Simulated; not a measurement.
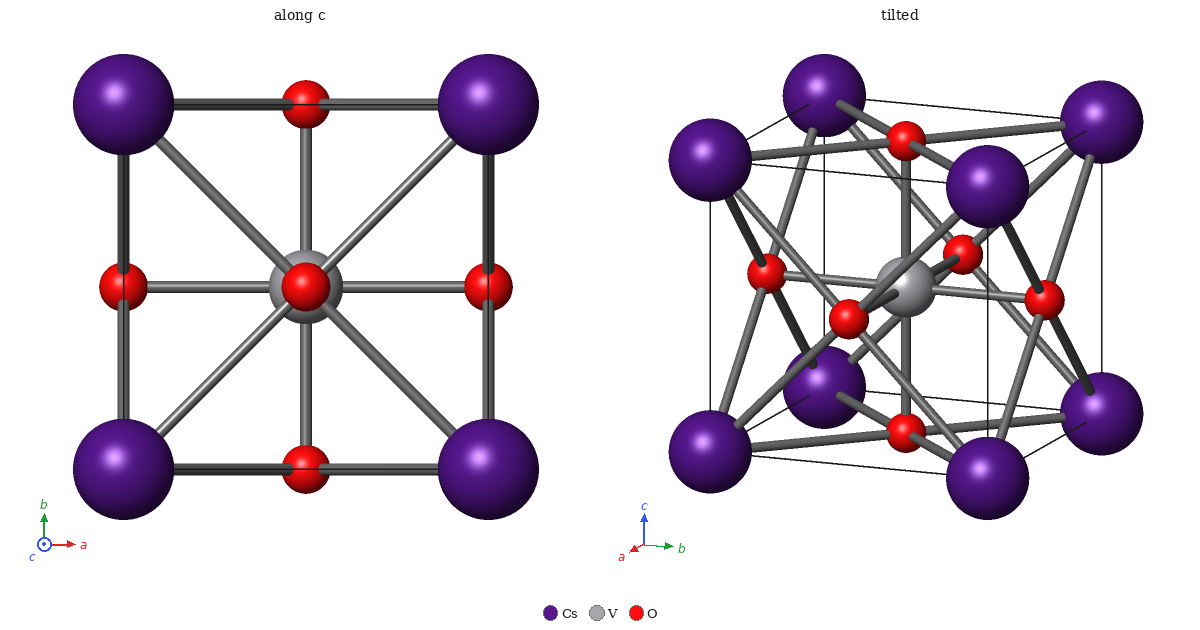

Shown here is a ball-and-stick view of the crystal, taken along the c axis and slightly off an axis. The parallelepiped is the simulation cell.

Full input:
```yaml
crystal:
  lattice:
    - [3.9653225431, 0.0, 0.0]
    - [0.0, 3.9653225431, 0.0]
    - [0.0, 0.0, 3.9653225431]
  atoms:
    - { symbol: Cs, position: [0.0, 0.0, 0.0] }
    - { symbol: V, position: [0.5, 0.5, 0.5] }
    - { symbol: O, position: [0.5, 0.5, 0.0] }
    - { symbol: O, position: [0.5, 0.0, 0.5] }
    - { symbol: O, position: [0.0, 0.5, 0.5] }
kpoints:
  mp_grid: { grid: [6, 6, 6] }
  band_path:
    path:
      - [0.0, 0.0, 0.0]
      - [0.0, 0.5, 0.0]
      - [0.5, 0.5, 0.0]
      - [0.5, 0.5, 0.5]
      - [-0.026855, -0.026855, 0.0]
      - [-0.036458, 0.0, 0.0]
    npoints: 1
hamiltonian:
  xc: r2scan
scf:
  occupations: { method: fermi_dirac, width: 0.02 }
  n_extra_bands: 5
output:
  forces: true
  stress: true
  eigenvalues: true
  write_density: true
  write_potential: true
  elf: true
  volumetric_format: npy
```
Run as:
```sh
dft run input.yaml --threads 2 --pin off --max-ram 2211MiB --backend cpu --events-out ev --progress --plain --runs-dir out
```

All computed values are from DFT, r2SCAN, plane waves, PAW. Settings: plane waves to 500 eV, a 6×6×6 grid in reciprocal space, Fermi-Dirac smearing of 0.02 eV, no spin polarisation.

Question: What is the band gap, if any?

Answer: A semiconductor at this level, with a gap of 0.07 eV, direct.

Question: What is the pressure at this volume?

Answer: The computed pressure is 0.0 GPa, close to zero.

The cell started as a structure type filled with these elements by a generator (whether the compound takes this form wasn't checked). Earlier steps of the study may have refined or changed the cell and positions. The program was used for an electronic-structure calculation on it.

The r2SCAN single point behind this (5 atoms in its input) took 5.1 s of wall time on 2 threads of Arm Neoverse V1. The host was shared, and the program was a development build.
